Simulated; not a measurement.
## Band-structure calculation of CaO

CaO (2 atoms in the cell), computed with DFT, PBE, all-electron LAPW, non-relativistic, no spin polarisation.

It belongs to a series of runs on one base structure; here: no relativity.

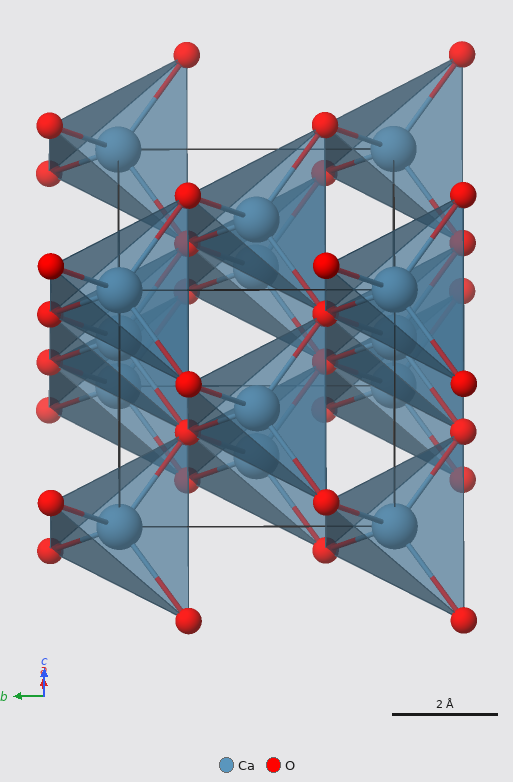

Fig. 1: The input geometry (polyhedral view of the cell 4 times as large as that of the calculation, set on its symmetry axes, seen at an oblique angle; polyhedra are completed across the faces of the cell).

**Input file**
```yaml
crystal:
  lattice:
    - [0.0, 2.6218300242, 2.6218300242]
    - [2.6218300242, 0.0, 2.6218300242]
    - [2.6218300242, 2.6218300242, 0.0]
  atoms:
    - { symbol: Ca, position: [0.0, 0.0, 0.0] }
    - { symbol: O, position: [0.25, 0.25, 0.25] }
kpoints:
  mp_grid: { grid: [11, 11, 11] }
  band_path:
    path:
      - [0.0, 0.0, 0.0]
      - [-0.5, -0.5, 0.0]
      - [-0.375, -0.375, 0.25]
      - [-0.375, 0.0, 0.375]
      - [0.0, 0.0, 0.0]
      - [0.0, 0.0, 0.5]
      - [-0.5, -0.25, 0.25]
      - [-0.5, -0.5, 0.0]
    npoints: 5
scf:
  occupations: { method: fermi_dirac, width: 0.05 }
hamiltonian:
  xc: pbe
  pseudopotentials:
    kind: all_electron
    lapw: { basis_error: 0.00025 }
    relativity: none
output:
  forces: true
  stress: true
  eigenvalues: true
```

Machine: 1 thread of an Arm (aarch64) CPU, shared host.

Command:
```bash
dft run input.yaml --threads 1 --pin off --max-ram 2048MiB --backend cpu --events-out ev --progress --plain --runs-dir out
```

**What the program printed**
```
LAPW: plane waves up to 9.152 Å⁻¹, error target 2.5e-4 eV per atom; O in spheres of 1.107 Å, 8 of its electrons in bands, Dirac shells []; Ca in spheres of 1.164 Å, 18 of its electrons in bands, Dirac shells [] (how accurate: hamiltonian.pseudopotentials.lapw.basis_error, Limitations)
Engine: dft, aarch64-unknown-linux-gnu
Pseudopotentials: kind: all_electron
Pseudopotential: Ca, LAPW, valence charge 18, lapw/all_electron/none/Ca, Schrödinger's equation, point nucleus
Pseudopotential: O, LAPW, valence charge 8, lapw/all_electron/none/O, Schrödinger's equation, point nucleus
Functional definition: PBE
  parameter kappa = 0.804
  parameter beta = 0.06672455060314922
  exchange = pbe_x(kappa = kappa, mu = beta*pi^2/3)
  correlation = pbe_c(beta = beta)
Crystal: 2 atoms, lattice volume = 36.045 Å³
Basis set: ecut = 319.1118917391564 eV, 459 PW (Γ), exchange–correlation at level 2
Bands: 17, of which v1, the nominal top of the filled ones, is band 13 counted from 1 (12 counted from 0)
Symmetry: 24 space group operations
Space group: F-43m (ITA 216), of the structure as read, at distance tolerance 3.3e-5 Å
k-points: 56 of 1331 (time reversal used)
Non-local potential: Ca, projectors of the file, none
Non-local potential: O, projectors of the file, none
Initial density: superposition of atomic densities (chi_scale 0.1, normalization cell, long waves kept (reshape's long-wave potential 0.00 eV rms))
Initial wavefunctions: plane waves of lowest kinetic energy (no species holds an atomic orbital)
Functional: x = pbe(κ = 0.804, μ = 0.2195149727645171), c = pbe(β = 0.06672455060314922)
iter 1 solved again at ethr=1.72e-2 eV; its pass at ethr=1.00e-1 eV (dr2=4.48e0 eV) is discarded
SCF iter   1: F=—  HF=-20486.050848 eV  |F-HF|=—  |Δ(HF+E_count)|=         —  Δρ=8.70e-2  dr2=4.48e0  ethr=1.72e-2  ⟨swp⟩=2.0  Hψ=6004  notcnv=0
preconditioner: auto → none  [insulator: Δε(μ)=6.224 eV  Ē_g=18.959 eV  σ=0.050 eV  W_gap=1.00  n_scr=14 (ndim 8)  ℏωp=23.1 eV  f_vac=0.000  D(μ)=0.00/eV (n_scr^D=0)  ε∞_Penn≈2.5]
SCF iter   2: F=—  HF=-20485.146060 eV  |F-HF|=—  |Δ(HF+E_count)|=   9.05e-1  Δρ=5.74e-2  dr2=1.55e0  ethr=1.72e-2  ⟨swp⟩=3.0  Hψ=3146  notcnv=0
SCF iter   3: F=—  HF=-20483.533654 eV  |F-HF|=—  |Δ(HF+E_count)|=    1.61e0  Δρ=2.24e-2  dr2=3.32e-1  ethr=5.96e-3  ⟨swp⟩=3.0  Hψ=3253  notcnv=0
iter 4 solved again at ethr=1.07e-4 eV; its pass at ethr=1.28e-3 eV (dr2=2.77e-2 eV) is discarded
SCF iter   4: F=—  HF=-20483.507899 eV  |F-HF|=—  |Δ(HF+E_count)|=         —  Δρ=7.25e-3  dr2=2.77e-2  ethr=1.07e-4  ⟨swp⟩=2.0  Hψ=5096  notcnv=0
the basis was enlarged: its passes take 277.0 KiB over the memory plan, 1 of 1 planned eigensolver slots
SCF iter   5: F=—  HF=-20483.493863 eV  |F-HF|=—  |Δ(HF+E_count)|=   1.40e-2  Δρ=3.92e-3  dr2=8.47e-3  ethr=1.07e-4  ⟨swp⟩=2.0  Hψ=3136  notcnv=0
SCF iter   6: F=—  HF=-20483.489381 eV  |F-HF|=—  |Δ(HF+E_count)|=   4.48e-3  Δρ=2.06e-4  dr2=1.89e-5  ethr=3.26e-5  ⟨swp⟩=2.2  Hψ=2974  notcnv=0
SCF iter   7: F=—  HF=-20483.489368 eV  |F-HF|=—  |Δ(HF+E_count)|=   1.33e-5  Δρ=3.71e-5  dr2=8.59e-7  ethr=7.25e-8  ⟨swp⟩=3.0  Hψ=3078  notcnv=0
SCF iter   8: F=-20483.489368 eV  HF=-20483.489368 eV  |F-HF|=9.19e-8  |Δ(HF+E_count)|=   2.30e-7  Δρ=1.24e-5  dr2=9.63e-8  ethr=3.30e-9  ⟨swp⟩=2.9  Hψ=2964  notcnv=0
SCF 1 converged in 8 iterations: F = -20483.489368 eV  dr2 = 9.63e-8
```

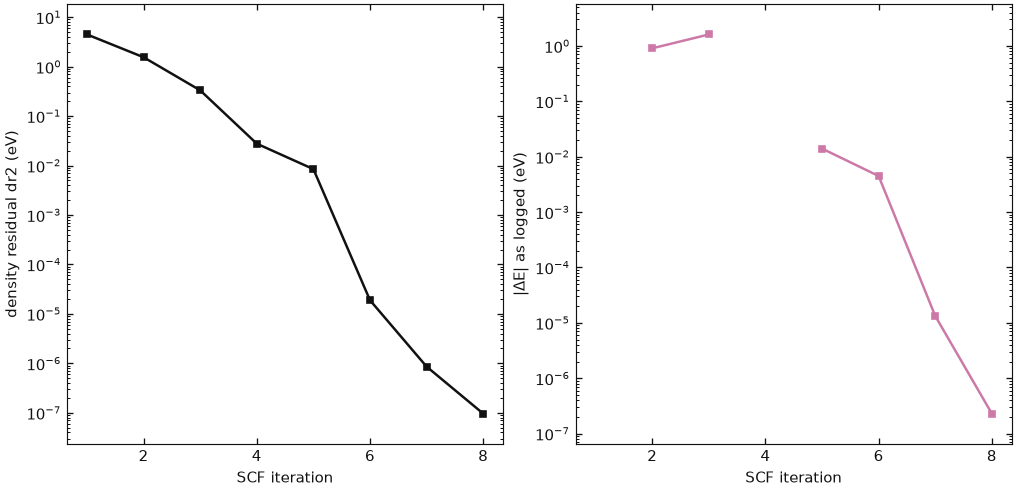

Fig. 2: Convergence of the self-consistent field: density residual dr2 and size of the energy change against the SCF iteration. The residual falls at every step.

```
NSCF: frozen V_eff on 36 k-points
SCF converged after 8 iterations
Free energy (F): -20483.489368 eV
Harris-Foulkes:  -20483.489368 eV  (|F-HF|=9.19e-8)
Internal energy: -20483.489368 eV  (E = F + TS)
E sigma→0 (E₀):  -20483.489368 eV
Fermi energy:    6.679026 eV
--- Per-component energies (eV) ---
  E_band       = -3837.932330
  E_kinetic    = 20457.924080
  E_xc         = -1213.566393
  E_electrostatic = -39727.847055  (all electrons and nuclei)
  E_smearing   = -0.000000  (= −TS)
  E_closure    = 0.000000  (closes the sum)
  E_atoms      = -20470.962925  (free atoms, spherical and without spin; not in F)
  Σ components = -20483.489368   (vs F -20483.489368, Δ=0.00e0)
  Basis errors (estimates in eV, not in F): energy 1.5e-4 per atom: plane waves 1.4e-4 (7.8e-5 summed), levels above the bands 2.1e-65, relativity 0.0e0, radial functions 1.1e-5, core shells 2.1e-14; eigenvalues (radial functions only) 1.2e-6; not estimated: angular momenta, meshes, grids; target (lapw.basis_error) 2.5e-4; muffin-tin radii O 1.107 Å, Ca 1.164 Å
--- Forces (eV/Å), atoms counted from 1 ---
  atom   1  Ca     0.00000000    -0.00000000     0.00000000
  atom   2  O     -0.00000000     0.00000000    -0.00000000
  max |Σ_I F_I| component: 3.70e-17 eV/Å
--- Stress (GPa, compression-positive) ---
        0.090201       0.000000       0.000000
        0.000000       0.090201      -0.000000
        0.000000      -0.000000       0.090201
  P = ⅓ Tr σ = 0.0902 GPa (0.902 kbar)
--- Band table (eV; the first three rows and the last of 56) ---
  k-point 0: bands = ["-497.3306", "-395.4244", "-319.2227", "-319.2227", "-319.2227", "-31.8778", "-13.2679", "-13.2679", "-13.2679", "-9.8083", "4.2904", "4.2904", "4.2904", "8.2193", "12.7099", "12.7099", "14.2986"]
  k-point 1: bands = ["-497.3306", "-395.4244", "-319.2227", "-319.2227", "-319.2227", "-31.8744", "-13.3281", "-13.2719", "-13.2719", "-9.7495", "4.1927", "4.3132", "4.3132", "8.5143", "12.6126", "12.6126", "14.1759"]
  k-point 2: bands = ["-497.3306", "-395.4244", "-319.2227", "-319.2227", "-319.2227", "-31.8650", "-13.4796", "-13.2827", "-13.2827", "-9.6037", "4.0124", "4.3723", "4.3723", "9.2316", "12.4487", "12.4487", "13.8856"]
  k-point 55: bands = ["-497.3306", "-395.4244", "-319.2227", "-319.2227", "-319.2227", "-31.8198", "-13.9093", "-13.4740", "-13.3937", "-9.0250", "4.0481", "4.3780", "4.8691", "9.8376", "11.2891", "13.1846", "13.9772"]
```

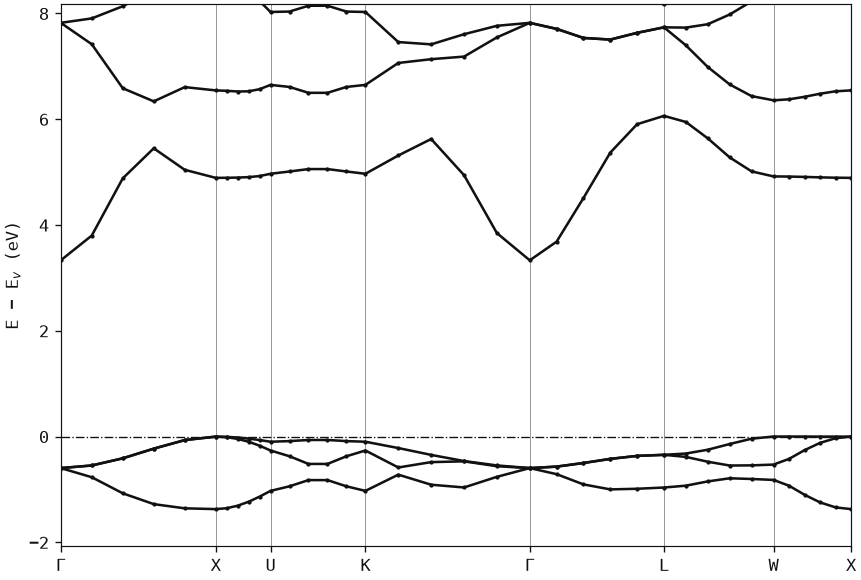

Fig. 3: Band structure along Γ–X–U–K–Γ–L–W–X, with energies from the valence-band top. There is a gap of 3.33 eV on this path, indirect, from W to Γ.

**Summary**

- outcome: converged
- space group (tolerance 0.01 Å): F-43m (216)
- electrons in bands: 26
- free energy: −20483.4894 eV
- Fermi energy: 6.679 eV
- gap on the k-point mesh: 3.35 eV
- pressure: 0.09 GPa
- largest force (length of the vector): under 0.001 eV/Å
- wall time: 20 s
- peak memory: 0.34 GiB
